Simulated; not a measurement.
# Dielectric response of SiO2 (110) films, part 2 of 5

How well do thin rutile SiO2 (110) films screen a perpendicular field?

Plane-wave DFT, PBE, built-in PAW (the session's first sound run).

So far. Step 2 (Relaxing the slab, 12 atoms, units 2): The gap is 4.29 eV, with the valence edge 8.14 eV and the conduction edge 3.86 eV under the upper vacuum level.

### Step 3. Single point, 12 atoms, units 2, field 0.1 V/Å

A sawtooth potential applies the field, turning back in the middle of the vacuum. With the dipole correction the typed value is the field outside the slab. The induced dipole is small, so the SCF threshold is tight.

Contents of input.yaml:

```yaml
crystal:
  lattice:
    - [2.67, 0.0, 0.0]
    - [0.0, 5.91141269, 0.0]
    - [0.0, 0.0, 23.2493344694]
  atoms:
    - { symbol: O, position: [0.0, 0.5, 0.3802357849] }
    - { symbol: Si, position: [0.0, 0.0, 0.4464361636] }
    - { symbol: Si, position: [0.5, 0.5, 0.4228652713] }
    - { symbol: O, position: [0.5, 0.8136418441, 0.4309760211] }
    - { symbol: O, position: [0.5, 0.1863581559, 0.4309760211] }
    - { symbol: O, position: [0.0, 0.5, 0.4815671766] }
    - { symbol: O, position: [0.0, 0.0, 0.5184328239] }
    - { symbol: Si, position: [0.0, 0.5, 0.553563836] }
    - { symbol: Si, position: [0.5, 0.0, 0.5771347284] }
    - { symbol: O, position: [0.5, 0.3136418441, 0.569023979] }
    - { symbol: O, position: [0.5, 0.6863581559, 0.569023979] }
    - { symbol: O, position: [0.0, 0.0, 0.6197642151] }
kpoints:
  mp_grid: { grid: [10, 6, 1] }
hamiltonian:
  xc: pbe
scf:
  occupations: { method: fixed }
  convergence: { dr2_threshold: 1.0e-10 }
efield:
  axis: 3
  dipole_correction: true
  ramp_position: 0.9363
  ramp_width: 0.1273
  amplitude: 0.1
output:
  write_potential: true
  write_density: true
  volumetric_format: npy
```

The run is started by

```bash
$ dft run input.yaml --threads 4 --pin off --max-ram 12288MiB --backend cpu --events-out ev --progress --plain --runs-dir out
```

Numbers of over 12 decimals in the logs are rounded to 6 here.

Log:

```text
[...]
Crystal: 12 atoms, lattice volume = 366.955 Å³
Basis set: ecut = 420 eV, 7207 PW (Γ)
Bands: 44, of which v1, the nominal top of the filled ones, is band 32 counted from 1 (31 counted from 0)
Symmetry: 4 space group operations
k-points: 24 of 60
[...]
SCF iter   1: F=—  HF=-7102.961677 eV  |F-HF|=—  |Δ(HF+E_count)|=         —  Δρ=1.00e-1  dr2=3.36e1  ethr=3.10e-3  p=0.058 e·Å  D=2.85e-2 V/Å  ΔV_dip=-0.66 eV  dr2_dipole=6.71e-4  V_vac-E_F(+/−)=12.15/10.85 eV  ⟨swp⟩=5.4  Hψ=4695  notcnv=0  defer=228
[...]
SCF iter  12: F=-7092.529420 eV  HF=-7092.529420 eV  |F-HF|=6.09e-11  |Δ(HF+E_count)|=  7.04e-10  Δρ=2.18e-7  dr2=8.44e-11  ethr=1.00e-12  p=0.042 e·Å  D=2.07e-2 V/Å  ΔV_dip=-0.48 eV  dr2_dipole=5.42e-13  V_vac-E_F(+/−)=8.83/7.36 eV  ⟨swp⟩=20.4  Hψ=6740  notcnv=0
SCF 1 converged in 12 iterations: F = -7092.529420 eV  dr2 = 8.44e-11
[...]
SCF converged after 12 iterations
[...]
Free energy (F): -7092.529420 eV
[...]
Internal energy: -7092.529420 eV  (E = F + TS)
E sigma→0 (E₀):  -7092.529420 eV
Fermi energy:    -3.394236 eV
Dipole field:    D = 0.020698 V/Å  (p = 0.041975 e·Å, saw-weighted, corrected)
Work function:   not extracted (applied field tilts the vacuum); planar V_es + V_field profile in the machine report
[...]
--- Band table (eV; the first three rows and the last of 24) ---
  k-point 0: bands = [... 28 lower, -4.6983, -4.4639, -3.6453, -3.3942, 0.8764, 1.6340, 3.3512, 3.6712, ... 8 higher]
  k-point 1: bands = [... 28 lower, -4.7195, -4.4965, -3.7737, -3.5073, 1.0454, 1.6606, 3.4919, 3.7752, ... 8 higher]
  k-point 2: bands = [... 28 lower, -4.7916, -4.6010, -3.9812, -3.7693, 1.3885, 1.7059, 3.8069, 3.9812, ... 8 higher]
  k-point 23: bands = [... 28 lower, -4.4920, -4.3677, -4.0471, -3.9277, 2.6838, 2.7950, 4.2386, 4.2566, ... 8 higher]
```

Run time: 16 s. Hardware: 4 threads of Arm Neoverse V1, shared host; peak memory 0.88 GiB.

Numbers from this step:

- gap on the k-mesh: 4.271 eV
- dipole along the normal: 0.04197 e·Å

The dipole is 0.0420 e·Å, and the gap on the mesh 4.271 eV.

### Step 4. Single point, 12 atoms, units 2, field -0.1 V/Å

Edit input.yaml of step 3 so:

```diff
@@ -30,3 +30,3 @@
   ramp_width: 0.1273
-  amplitude: 0.1
+  amplitude: -0.1
 output:
```

Log:

```text
[...]
Crystal: 12 atoms, lattice volume = 366.955 Å³
Basis set: ecut = 420 eV, 7207 PW (Γ)
Bands: 44, of which v1, the nominal top of the filled ones, is band 32 counted from 1 (31 counted from 0)
Symmetry: 4 space group operations
k-points: 24 of 60
[...]
k-point 0: bands = [... 28 lower, -4.6985, -4.4640, -3.6455, -3.3944, 0.8762, 1.6338, 3.3510, 3.6710, ... 8 higher]
  k-point 1: bands = [... 28 lower, -4.7197, -4.4967, -3.7739, -3.5075, 1.0452, 1.6604, 3.4917, 3.7750, ... 8 higher]
  k-point 2: bands = [... 28 lower, -4.7918, -4.6012, -3.9814, -3.7695, 1.3884, 1.7058, 3.8067, 3.9810, ... 8 higher]
  k-point 23: bands = [... 28 lower, -4.4922, -4.3679, -4.0473, -3.9278, 2.6836, 2.7948, 4.2384, 4.2564, ... 8 higher]
[key lines of the parts left out:]
SCF converged after 12 iterations
Free energy (F): -7092.529420 eV
Fermi energy:    -3.394420 eV
Dipole field:    D = -0.020699 V/Å  (p = -0.041975 e·Å, saw-weighted, corrected)
```

It took 16 s on 4 threads; peak memory 0.88 GiB; 61 s of CPU time.

The dipole is -0.0420 e·Å, and the gap on the mesh 4.271 eV.

### Step 5. Response with the atoms held, 12 atoms, units 2

This step: plane-wave DFT, PBE, built-in PAW; response to a field along the normal, atoms held.

The two fields give this film's response with the atoms held: the electronic part.

Numbers from this step:

* equivalent conductor thickness p/(ε₀AE): 4.812 Å
* distance between the outer atoms: 5.569 Å
* thickness: 5.911 Å

Local field over the applied field, running mean. From the potentials at -0.1 and 0.1 V/Å; running mean over 2.956 Å, taken twice. Local field over applied field against z:

```tsv
z (Å)	local field over applied field
4	0.928
5	0.996
6	0.968
7	0.876
8	0.707
9	0.506
10	0.353
11	0.281
12	0.273
13	0.328
14	0.460
15	0.657
16	0.840
17	0.952
18	0.993
19	0.983
```

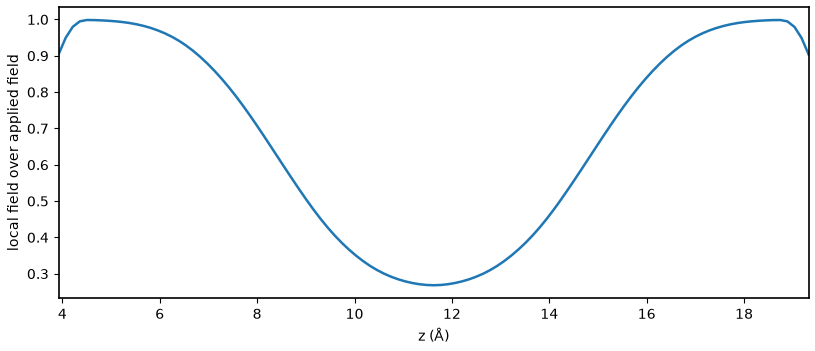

Local field over applied field, plotted against z.

The induced electron density oscillates, so the rows of the table below give means over windows of 1 Å about each position, cut where the curve ends. Its maxima inside the range that stand out by 2 % of the span (Å: e/Å³ per V/Å): 8.3: 0.00239, 9.0: 0.00269, 10.2: 7.1e-4, 11.5: 7.1e-4, 12.4: 5.2e-4, 13.4: 9.5e-4, 14.5: -0.00164. Its minima: 8.7: 0.00164, 9.9: -9.5e-4, 10.9: -5.2e-4, 11.8: -7.1e-4, 13.1: -7.1e-4, 14.2: -0.00269, 15.0: -0.00239.

Electrons, planar mean, per unit field. The induced electron density by z; means over each step:

```tsv
z (Å)	induced electron density (e/Å³ per V/Å)
4	1.6e-7
5	1.9e-6
6	3.1e-5
7	3.7e-4
8	0.00184
9	0.00195
10	-2.3e-5
11	-6.2e-5
12	8.0e-6
13	4.6e-5
14	-0.00148
15	-0.00200
16	-6.3e-4
17	-6.0e-5
18	-4.0e-6
19	-2.6e-7
```

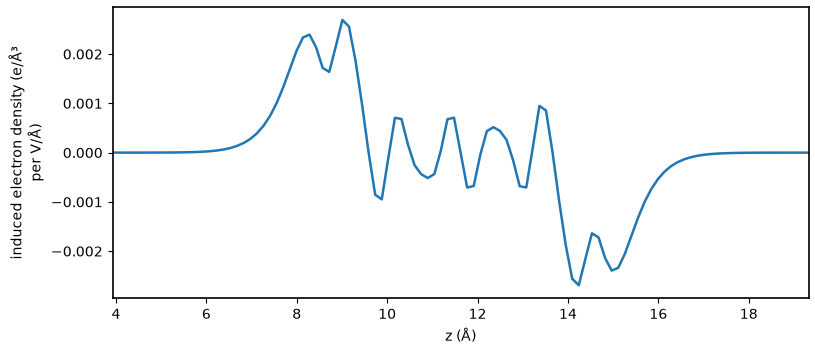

Induced electron density against z.

By hand: between -0.1 and 0.1 V/Å the dipole changes by 0.08395 e·Å, a slope of 0.4197 e·Å²/V. A perfect conductor of thickness t has p = ε₀AEt, so t = 180.95 × 0.4197 / 15.783 = 4.81 Å (e/ε₀ = 180.95 V·Å, A in Å²).

The induced dipole is that of a conductor 4.81 Å thick.

### Step 6. Field on, atoms free, 12 atoms, field 0.05 V/Å

This step: plane-wave DFT, PBE, built-in PAW.

Now the atoms may follow the field. A weak field makes forces of meV/Å to tens of meV/Å, so the force tolerance is set well below the usual one.

Edit input.yaml of step 4 so:

```diff
@@ -28,5 +28,8 @@
   dipole_correction: true
-  ramp_position: 0.9363
-  ramp_width: 0.1273
-  amplitude: -0.1
+  ramp_position: 0.97
+  ramp_width: 0.06
+  amplitude: 0.05
+relax:
+  f_tol: 0.0006
+  max_steps: 70
 output:
```

Log:

```text
[...]
Crystal: 12 atoms, lattice volume = 366.955 Å³
Basis set: ecut = 420 eV, 7207 PW (Γ), exchange–correlation on 36×80×320 points (8 copies of the dense FFT grid, shifted against one another)
Bands: 44, of which v1, the nominal top of the filled ones, is band 32 counted from 1 (31 counted from 0)
Symmetry: 4 space group operations
k-points: 24 of 60
[...]
SCF iter   1: F=—  HF=-7102.958765 eV  |F-HF|=—  |Δ(HF+E_count)|=         —  Δρ=1.00e-1  dr2=3.36e1  ethr=3.10e-3  p=0.029 e·Å  D=1.42e-2 V/Å  ΔV_dip=-0.33 eV  dr2_dipole=1.69e-4  V_vac-E_F(+/−)=11.88/11.15 eV  ⟨swp⟩=5.4  Hψ=4694  notcnv=0  defer=226
[...]
SCF iter  12: F=-7092.527418 eV  HF=-7092.527418 eV  |F-HF|=3.91e-11  |Δ(HF+E_count)|=  4.73e-10  Δρ=1.49e-7  dr2=4.55e-11  ethr=1.00e-12  p=0.021 e·Å  D=1.03e-2 V/Å  ΔV_dip=-0.24 eV  dr2_dipole=7.59e-13  V_vac-E_F(+/−)=8.54/7.71 eV  ⟨swp⟩=9.0  Hψ=6475  notcnv=0
SCF 1 converged in 12 iterations: F = -7092.527418 eV  dr2 = 4.55e-11
[...]
relax step   1: F+E_penalty+E_count = -7092.52741815 eV  Δ(F+E_penalty+E_count) = +0.000e0 eV  max|allowed force component| = 5.457e-2 eV/Å  Δτ_max = 0.0000 Å  (12 SCF iters, accepted)
[...]
SCF iter   7: F=-7092.527492 eV  HF=-7092.527492 eV  |F-HF|=5.55e-11  |Δ(HF+E_count)|=  1.11e-10  Δρ=1.14e-7  dr2=1.47e-11  ethr=1.00e-12  p=0.023 e·Å  D=1.13e-2 V/Å  ΔV_dip=-0.26 eV  dr2_dipole=2.28e-13  V_vac-E_F(+/−)=8.53/7.73 eV  ⟨swp⟩=8.1  Hψ=6173  notcnv=0
SCF 2 converged in 7 iterations: F = -7092.527492 eV  dr2 = 1.47e-11
relax step   2: F+E_penalty+E_count = -7092.52749203 eV  Δ(F+E_penalty+E_count) = -7.388e-5 eV  max|allowed force component| = 3.240e-2 eV/Å  Δτ_max = 0.0004 Å  (7 SCF iters, accepted)
SCF iter   1: F=—  HF=-7092.527604 eV  |F-HF|=—  |Δ(HF+E_count)|=         —  Δρ=5.00e-5  dr2=4.95e-5  ethr=4.60e-7  p=0.023 e·Å  D=1.13e-2 V/Å  ΔV_dip=-0.26 eV  dr2_dipole=1.55e-5  V_vac-E_F(+/−)=8.53/7.73 eV  ⟨swp⟩=2.4  Hψ=2116  notcnv=0  defer=240
[...]
SCF iter   7: F=-7092.527527 eV  HF=-7092.527527 eV  |F-HF|=2.55e-11  |Δ(HF+E_count)|=  2.79e-10  Δρ=1.21e-7  dr2=2.40e-11  ethr=1.00e-12  p=0.025 e·Å  D=1.25e-2 V/Å  ΔV_dip=-0.29 eV  dr2_dipole=1.58e-12  V_vac-E_F(+/−)=8.51/7.74 eV  ⟨swp⟩=8.7  Hψ=6373  notcnv=0
SCF 3 converged in 7 iterations: F = -7092.527527 eV  dr2 = 2.40e-11
relax step   3: F+E_penalty+E_count = -7092.52752739 eV  Δ(F+E_penalty+E_count) = -3.537e-5 eV  max|allowed force component| = 2.467e-3 eV/Å  Δτ_max = 0.0005 Å  (7 SCF iters, accepted)
SCF iter   1: F=—  HF=-7092.527584 eV  |F-HF|=—  |Δ(HF+E_count)|=         —  Δρ=6.84e-6  dr2=2.11e-7  ethr=1.19e-8  p=0.025 e·Å  D=1.25e-2 V/Å  ΔV_dip=-0.29 eV  dr2_dipole=2.30e-10  V_vac-E_F(+/−)=8.51/7.74 eV  ⟨swp⟩=2.1  Hψ=2018  notcnv=0  defer=233
[...]
SCF iter   5: F=-7092.527528 eV  HF=-7092.527528 eV  |F-HF|=1.20e-10  |Δ(HF+E_count)|=  1.80e-10  Δρ=1.00e-7  dr2=1.83e-11  ethr=1.00e-12  p=0.025 e·Å  D=1.25e-2 V/Å  ΔV_dip=-0.29 eV  dr2_dipole=8.81e-13  V_vac-E_F(+/−)=8.51/7.74 eV  ⟨swp⟩=9.0  Hψ=6522  notcnv=0
SCF 4 converged in 5 iterations: F = -7092.527528 eV  dr2 = 1.83e-11
relax step   4: F+E_penalty+E_count = -7092.52752772 eV  Δ(F+E_penalty+E_count) = -3.305e-7 eV  max|allowed force component| = 4.342e-4 eV/Å  Δτ_max = 0.0001 Å  (5 SCF iters, accepted)
NSCF: frozen V_eff on 24 k-points
the band table was solved once a step of the walk had ended and its energy, with any forces and stress, was formed, with the checks that follow a solve (8778 applications of the Hamiltonian). They found nothing against the state; the energy, forces and stress were not computed again (output.eigenvalues in the input reference)
[...]
SCF converged after 5 iterations
[...]
Free energy (F): -7092.527528 eV
[...]
Internal energy: -7092.527528 eV  (E = F + TS)
E sigma→0 (E₀):  -7092.527528 eV
Fermi energy:    -3.406901 eV
Dipole field:    D = 0.012516 V/Å  (p = 0.025382 e·Å, saw-weighted, corrected)
Work function:   not extracted (applied field tilts the vacuum); planar V_es + V_field profile in the machine report
[...]
--- Forces (eV/Å), atoms counted from 1 ---
  atom   1  O      0.00000000    -0.00000000    -0.00006522
  atom   2  Si     0.00000000     0.00000000     0.00004561
  atom   3  Si     0.00000000    -0.00000000    -0.00012721
  atom   4  O      0.00000000    -0.00041877     0.00028930
  atom   5  O      0.00000000     0.00041877     0.00028930
  atom   6  O      0.00000000    -0.00000000    -0.00040458
  atom   7  O      0.00000000    -0.00000000    -0.00043440
  atom   8  Si     0.00000000     0.00000000     0.00002811
  atom   9  Si     0.00000000    -0.00000000    -0.00012450
  atom  10  O      0.00000000     0.00041815     0.00028552
  atom  11  O      0.00000000    -0.00041815     0.00028552
  atom  12  O      0.00000000    -0.00000000    -0.00007026
  max |Σ_I F_I| component: 2.79e-6 eV/Å
--- Band table (eV; the first three rows and the last of 24) ---
  k-point 0: bands = [... 28 lower, -4.6975, -4.4631, -3.6347, -3.4069, 0.8801, 1.6309, 3.3571, 3.6740, ... 8 higher]
  k-point 1: bands = [... 28 lower, -4.7346, -4.4968, -3.7633, -3.5198, 1.0499, 1.6566, 3.4985, 3.7788, ... 8 higher]
  k-point 2: bands = [... 28 lower, -4.8108, -4.6056, -3.9666, -3.7862, 1.3972, 1.6978, 3.8170, 3.9813, ... 8 higher]
  k-point 23: bands = [... 28 lower, -4.4396, -4.4135, -3.9991, -3.9824, 2.7332, 2.7459, 4.2446, 4.2514, ... 8 higher]
--- Relaxed structure (4 steps of the walk, 4 accepted, 0 SCFs on fresh bases) ---
  F+E_penalty+E_count = -7092.52752772 eV   max|allowed force component| = 4.342e-4 eV/Å
  atoms:
    - { symbol: O, position: [0.0, 0.500000, 0.380231] }
    - { symbol: Si, position: [0.0, 0, 0.446461] }
    - { symbol: Si, position: [0.5, 0.500000, 0.422906] }
    - { symbol: O, position: [0.5, 0.813648, 0.430951] }
    - { symbol: O, position: [0.5, 0.186352, 0.430951] }
    - { symbol: O, position: [0.0, 0.500000, 0.481556] }
    - { symbol: O, position: [0.0, 0, 0.518422] }
    - { symbol: Si, position: [0.0, 0.500000, 0.553589] }
    - { symbol: Si, position: [0.5, 0, 0.577176] }
    - { symbol: O, position: [0.5, 0.313637, 0.569000] }
    - { symbol: O, position: [0.5, 0.686363, 0.569000] }
    - { symbol: O, position: [0.0, 0, 0.619759] }
```

Run time: 34 s. Hardware: 4 threads; peak memory 0.81 GiB; 2.2 min of CPU time.

Hardly anything moved in the relaxation; the energy changed by under 0.2 meV an atom.

This step gave:

```yaml
gap_on_the_k_mesh: 4.287 eV
dipole_along_the_normal: 0.02538 e·Å
```

The relaxation took 4 steps and lowered the energy by 1.1e-4 eV; the largest force on the free atoms ends at 4.3e-4 eV/Å.

The dipole is 0.0254 e·Å, and the gap on the mesh 4.287 eV.

### Step 7. Relaxing in the field, 12 atoms, field -0.05 V/Å

The opposite sign, again from the field-free geometry; the difference of the two cancels what relaxes without a field.

Edit input.yaml of step 6 so:

```diff
@@ -30,3 +30,3 @@
   ramp_width: 0.06
-  amplitude: 0.05
+  amplitude: -0.05
 relax:
```

Log:

```text
[...]
Crystal: 12 atoms, lattice volume = 366.955 Å³
Basis set: ecut = 420 eV, 7207 PW (Γ), exchange–correlation on 36×80×320 points (8 copies of the dense FFT grid, shifted against one another)
Bands: 44, of which v1, the nominal top of the filled ones, is band 32 counted from 1 (31 counted from 0)
Symmetry: 4 space group operations
k-points: 24 of 60
[...]
- { symbol: O, position: [0.5, 0.813637, 0.431000] }
    - { symbol: O, position: [0.5, 0.186363, 0.431000] }
    - { symbol: O, position: [0.0, 0.500000, 0.481578] }
    - { symbol: O, position: [0.0, 0, 0.518444] }
    - { symbol: Si, position: [0.0, 0.500000, 0.553539] }
    - { symbol: Si, position: [0.5, 0, 0.577094] }
    - { symbol: O, position: [0.5, 0.313648, 0.569049] }
    - { symbol: O, position: [0.5, 0.686352, 0.569049] }
    - { symbol: O, position: [0.0, 0, 0.619769] }
[key lines of the parts left out:]
SCF converged after 5 iterations
Free energy (F): -7092.527528 eV
Fermi energy:    -3.406901 eV
Dipole field:    D = -0.012516 V/Å  (p = -0.025382 e·Å, saw-weighted, corrected)
```

Wall time 34 s (4 threads); peak memory 0.81 GiB; 2.2 min of CPU time.

Hardly anything moved in the relaxation; the energy changed by under 0.2 meV an atom.

The relaxation took 4 steps and lowered the energy by 1.1e-4 eV; the largest force on the free atoms ends at 4.3e-4 eV/Å.

The dipole is -0.0254 e·Å, and the gap on the mesh 4.287 eV.

### Step 8. Response with the atoms relaxed, 12 atoms, units 2

This step: plane-wave DFT, PBE, built-in PAW; response to a field along the normal, atoms relaxed.

The two relaxed runs give the static response.

Numbers from this step:

```
equivalent conductor thickness p/(ε₀AE) : 5.820 Å
```

Local field over the applied field, running mean. From the potentials at -0.05 and 0.05 V/Å; running mean over 2.956 Å, taken twice. The local field over applied field by z:

```tsv
z (Å)	local field over applied field
4	1.000
5	0.996
6	0.969
7	0.875
8	0.662
9	0.397
10	0.193
11	0.113
12	0.105
13	0.161
14	0.333
15	0.596
16	0.833
17	0.957
18	0.993
19	0.999
```

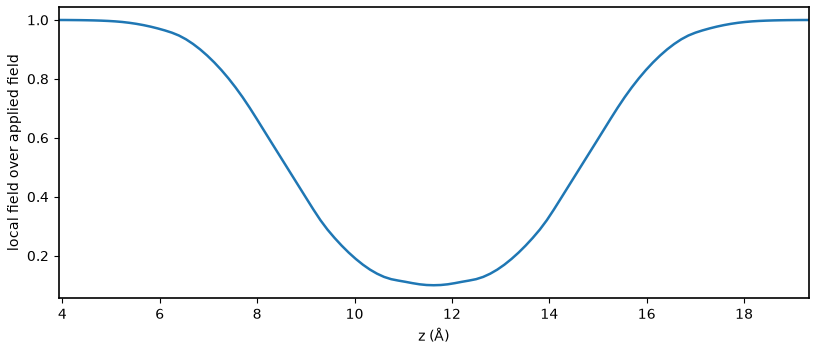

Local field over applied field against z.

The induced dipole is that of a conductor 5.82 Å thick.

### Step 9. Relaxing the slab, 18 atoms, units 3

This step: plane-wave DFT, PBE, built-in PAW.

System of this step: SiO2 (110), 3 units. The cell holds 18 atoms: 12 O and 6 Si. Its edges and angles: a = 2.670 Å, b = 5.911 Å, c = 26.205 Å, α = 90.0°, β = 90.0°, γ = 90.0°. It derives from SiO2 (rutile SiO2). Vacuum lies along c.

The next thickness, treated alike, so that differences show the interior and the faces cancel.

Contents of input.yaml:

```yaml
crystal:
  lattice:
    - [2.67, 0.0, 0.0]
    - [0.0, 5.91141269, 0.0]
    - [0.0, 0.0, 26.2050408147]
  atoms:
    - { symbol: O, position: [0.0, 0.5, 0.3434453723] }
    - { symbol: Si, position: [0.0, 0.0, 0.3872084815] }
    - { symbol: Si, position: [0.5, 0.5, 0.3872084815] }
    - { symbol: O, position: [0.5, 0.806, 0.3872084815] }
    - { symbol: O, position: [0.5, 0.194, 0.3872084815] }
    - { symbol: O, position: [0.0, 0.5, 0.4309715907] }
    - { symbol: O, position: [0.0, 0.0, 0.4562368908] }
    - { symbol: Si, position: [0.0, 0.5, 0.5] }
    - { symbol: Si, position: [0.5, 0.0, 0.5] }
    - { symbol: O, position: [0.5, 0.306, 0.5] }
    - { symbol: O, position: [0.5, 0.694, 0.5] }
    - { symbol: O, position: [0.0, 0.0, 0.5437631092] }
    - { symbol: O, position: [0.0, 0.5, 0.5690284093] }
    - { symbol: Si, position: [0.0, 0.0, 0.6127915185] }
    - { symbol: Si, position: [0.5, 0.5, 0.6127915185] }
    - { symbol: O, position: [0.5, 0.806, 0.6127915185] }
    - { symbol: O, position: [0.5, 0.194, 0.6127915185] }
    - { symbol: O, position: [0.0, 0.5, 0.6565546277] }
kpoints:
  mp_grid: { grid: [10, 6, 1] }
hamiltonian:
  xc: pbe
scf:
  occupations: { method: fixed }
  convergence: { dr2_threshold: 1.0e-09 }
efield:
  axis: 3
  dipole_correction: true
  ramp_position: 0.97
  ramp_width: 0.06
relax:
  f_tol: 0.003
  max_steps: 100
output:
  eigenvalues: true
  write_potential: true
  write_density: true
  volumetric_format: npy
  elf: true
```

Log:

```text
[...]
Crystal: 18 atoms, lattice volume = 413.607 Å³
Basis set: ecut = 420 eV, 8129 PW (Γ), exchange–correlation on 36×80×360 points (8 copies of the dense FFT grid, shifted against one another)
Bands: 66, of which v1, the nominal top of the filled ones, is band 48 counted from 1 (47 counted from 0)
Symmetry: 4 space group operations
k-points: 24 of 60
[...]
- { symbol: O, position: [0.5, 0.699261, 0.500000] }
    - { symbol: O, position: [0.0, 0.0, 0.544134] }
    - { symbol: O, position: [0.0, 0.5, 0.569826] }
    - { symbol: Si, position: [0.0, 0.0, 0.609411] }
    - { symbol: Si, position: [0.5, 0.5, 0.620564] }
    - { symbol: O, position: [0.5, 0.815327, 0.619375] }
    - { symbol: O, position: [0.5, 0.184673, 0.619375] }
    - { symbol: O, position: [0.0, 0.5, 0.659298] }
[key lines of the parts left out:]
SCF converged after 5 iterations
Free energy (F): -10638.685780 eV
Fermi energy:    -1.421539 eV
Dipole field:    D = 0.000000 V/Å  (p = 0.000000 e·Å, saw-weighted, corrected)
Work function:   Φ+ = 7.7387 eV   Φ− = 7.7387 eV
```

Elapsed: 3.3 min, on 4 threads; peak memory 1.2 GiB; 13 min of CPU time.

The steps of the relaxation:

```tsv
step	energy less that of the first step (eV)	largest force component (eV/Å)
1	0.0000	4.9613
2	-1.2362	3.4920
3	-1.9872	0.6990
4	-1.8485	1.5763
5	-2.0221	0.1152
6	-2.0227	0.0124
7	-2.0227	0.0036
8	-2.0227	0.0002
```

Relaxation step 4 was tried and not accepted.

Forces are held to the 4 operations that the run works with; a distortion that breaks them can't arise in this run.

The atoms that moved most (Å):

```tsv
atom	dx	dy	dz	length
Si3	0.000	0.000	-0.204	0.204
Si15	0.000	0.000	0.204	0.204
O4	0.000	0.055	-0.173	0.181
O5	0.000	-0.055	-0.173	0.181
O16	0.000	0.055	0.173	0.181
O17	0.000	-0.055	0.173	0.181
Si2	0.000	0.000	0.089	0.089
Si14	0.000	0.000	-0.089	0.089
```

The relaxation took 8 steps and lowered the energy by 2.0 eV; the largest force on the free atoms ends at 1.9e-4 eV/Å.

The gap is 3.66 eV, with the valence edge 7.74 eV and the conduction edge 4.08 eV under the upper vacuum level.

[end of part 2 of 5]

[Logs are printed without paths, hosts, clocks, repeated set-up lines and the standing remarks that a program may print on its own settings, such as how far it seeks lower states.]

[Hosts, paths, dates, database ids (printed as entryN), source tags and the programs' standing remarks are cut or masked in the printed files.]

[Maps of the electrostatic potential energy from the program leave out the sawtooth potential of an applied field or a dipole correction, so their vacuum need not be flat; planar profiles and work functions include it.]
